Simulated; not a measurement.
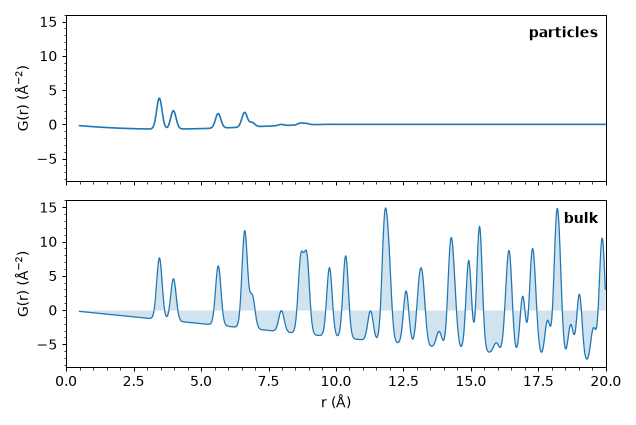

Simulated X-ray pair distribution function, G(r) = R(r)/r − 4πρ₀r, summed over the atomic distances of the structure with each pair weighted by the product of the atomic numbers (X-ray weights at Q = 0); every distance is a Gaussian of σ = 0.10 Å, for spherical particles of SrTe with the bulk structure: the bulk G(r) is multiplied by the envelope of a sphere of diameter D, 1 − 3r/2D + r³/2D³, with no surface relaxation. The number density is 0.0315 atoms per Å³. Structure used: the end point of a relaxation at fixed volume with DFT PBEsol, scalar-relativistic, plane waves, PAW; the starting structure was generated, so it need not be a known form of this composition.

How large are the particles?

About 10 Å (1.0 nm): the signal is half of the bulk amplitude at r ≈ 3.5 Å and vanishes at r = D, fading from view somewhat earlier.

Roughly how many atoms does one particle hold?

About 17 (number density 0.0315 Å⁻³ times πD³/6).

Run time: the PBEsol fixed-volume relaxation behind this (4 atoms in its input) needed 12 s (wall time) on 4 threads (processor not recorded). The program was a development build.
